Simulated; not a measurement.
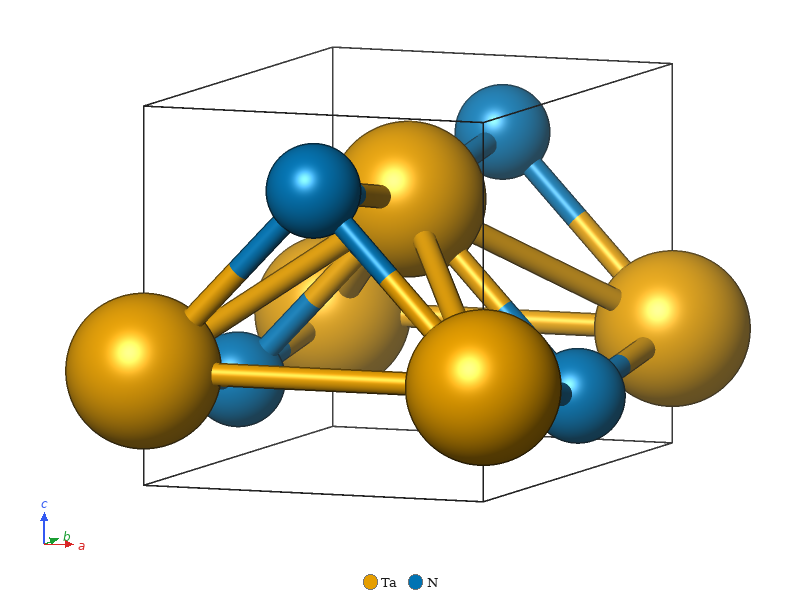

We look at a ball-and-stick model of the crystal slightly off an axis. The parallelepiped is the conventional unit cell. Cell: a = 3.08 Å, b = 4.35 Å, c = 3.22 Å, α = 90.00°, β = 90.00°, γ = 90.00°.

The structure comes from a structure type filled with these elements by a generator (whether the compound takes this form wasn't checked). Earlier steps of the study, as a rule a relaxation of our own, may have changed the cell and positions, so they can lie some per cent off the listed ones. The program was used for an electronic-structure calculation on it.

> State composition, symmetry and coordination.

The solid is TaN. It belongs to space group Pmmn (No. 59) and has a primitive orthorhombic lattice. It has 4 atoms to the cell (2 Ta, 2 N). Counting atoms within bonding range gives coordination numbers of Ta 12 and N 6. Some metal-metal contacts may not be counted.

Method used: unnamed code, DFT PBE, scalar-relativistic, plane waves, PAW. It ran with 420 eV cutoff, the zone sampled with 16×12×14 points, Gaussian smearing of 0.1 eV, no spin polarisation.

> What does the calculation say: metal or gapped?

No gap: in this calculation bands cross the Fermi level.

> What net charge does each kind of atom have (Bader)?

Ta +1.80 e; N -1.80 e.

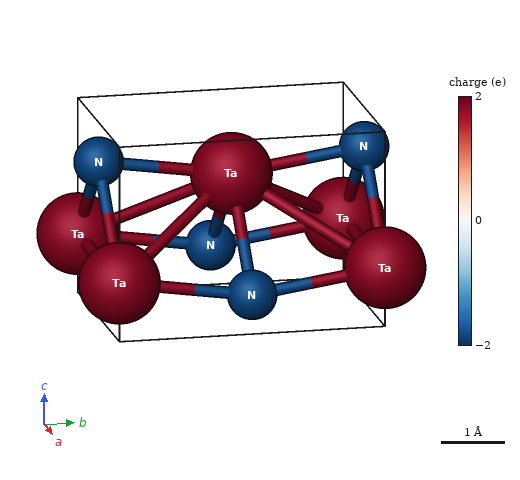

The atoms coloured by those charges. The run's cell of 4 atoms is drawn.

> Is this an equilibrium geometry for the method given?

Yes. All forces vanish to within 0.01 eV/Å. The pressure is 0.0 GPa, close to zero.

Timing: the PBE single point behind this (4 atoms in its input) took 1.7 min of wall time on one thread of AMD EPYC 7B13 (Zen 3), with a peak memory of 0.91 GiB. The command was `dft run input.yaml --threads 1 --pin off --max-ram 2560MiB --backend cpu --events-out ev --progress --plain --runs-dir out`. The host was shared, and the program was a development build.
